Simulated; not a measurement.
The calculation's input:

```
crystal:
  lattice:
    - [-1.5411215293, 1.5411215293, 9.9615193677]
    - [1.5411215293, -1.5411215293, 9.9615193677]
    - [1.5411215293, 1.5411215293, -9.9615193677]
  atoms:
    - { symbol: Zn, position: [0.2180969463, 0.2180969463, 0.0] }
    - { symbol: Zn, position: [0.7819030537, 0.7819030537, 0.0] }
    - { symbol: Zn, position: [0.0, 0.0, 0.0] }
    - { symbol: Zn, position: [0.3910399875, 0.3910399875, 0.0] }
    - { symbol: Zn, position: [0.6089600125, 0.6089600125, 0.0] }
    - { symbol: O, position: [0.1088554368, 0.1088554368, 0.0] }
    - { symbol: O, position: [0.8911445632, 0.8911445632, 0.0] }
    - { symbol: O, position: [0.5, 0.5, 0.0] }
basis:
  ecutwfc: 420
kpoints:
  mp_grid: { grid: [14, 14, 14] }
  band_path:
    path:
      - [[0.0, 0.0, 0.0], [0.0, 0.0, 0.5], [0.25, 0.25, 0.25], [0.0, 0.5, 0.0], [0.0, 0.0, 0.0], [0.5, 0.5, -0.5], [0.2559836, 0.7440164, -0.2559836]]
      - [[-0.2559836, 0.2559836, 0.2559836], [0.0, 0.0, 0.0]]
      - [[0.0, 0.0, 0.5], [-0.0119672, 0.0119672, 0.5]]
      - [[0.5, 0.5, -0.0119672], [0.5, 0.5, -0.5]]
    npoints: 14
hamiltonian:
  xc: pbe
scf:
  occupations: { method: gaussian, width: 0.1 }
  n_extra_bands: 20
output:
  forces: true
  stress: true
  eigenvalues: true
  populations: true
  dos: { projected: true, de: 0.02, nscf_kmesh: { grid: [17, 17, 17] } }
  bader: true
  write_density: true
  write_potential: true
  elf: true
  volumetric_format: npy
```

Run with:

```sh
dft run input.yaml --threads 1 --pin off --max-ram 2560MiB --backend cpu --events-out ev --progress --plain --runs-dir out
```

Below, planes, directions and counts refer to the conventional cell (a = 3.08 Å, b = 3.08 Å, c = 19.92 Å, α = 90.00°, β = 90.00°, γ = 90.00°).

Space group I4/mmm; a generated structure, not necessarily the stable one.

Level of theory: DFT PBE, scalar-relativistic, plane waves, PAW.

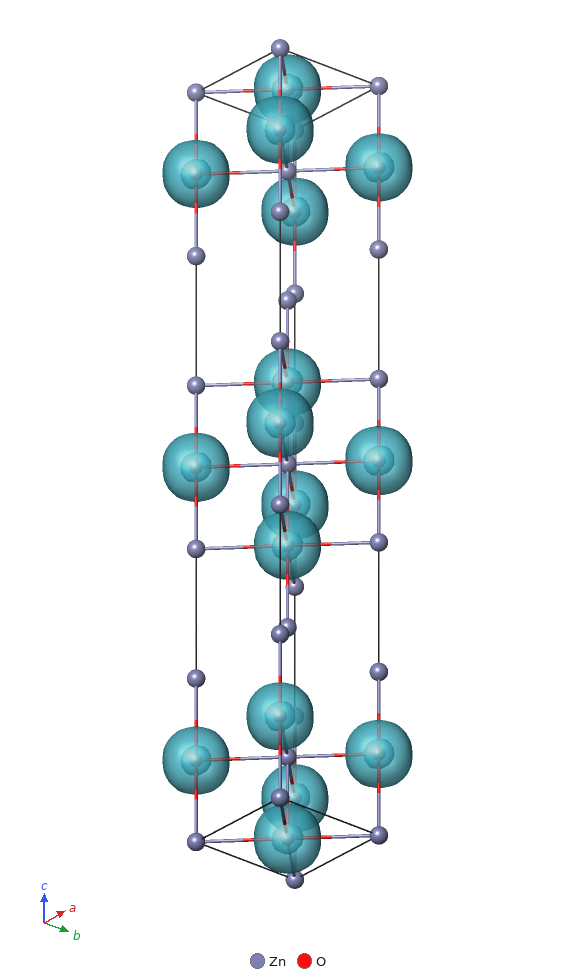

Zn$_{5}$O$_{3}$. Isosurface of the ELF at 0.7 (cyan), seen at an oblique angle. Only the valence region is drawn (cores and ρ < 0.01 e/Å³ removed). Sticks mark near contacts.

In a PAW calculation such maps are meaningful between the atoms, not at the nuclei.

Question: Where are the electrons localised?

Answer: At this value the surface marks out six regions wrapped around O (the valence shell of each), counted in one cell of 16 atoms. Any copies at cell faces, edges or corners count once.

Values along some short contacts:
Zn–O (2.17 Å): the ELF peaks at about 0.80 in the valence shell of O, 0.6 Å from its nucleus, and is about 0.15 at the midpoint; no localised pair shows between them.

Question: Does the calculation make it a metal, or give it a gap?

Answer: It is metallic or semimetallic at this level of theory: no gap opens.

Question: What Bader charges does the calculation give?

Answer: Electrons move from Zn towards O. Bader charges: Zn +0.15 to +1.24 and O −1.26 e.

The PBE single point behind this (8 atoms in its input) took 5.7 min of wall time on one thread of Arm Neoverse V2, with a peak memory of 1.5 GiB. The host was shared, and the program was a development build.
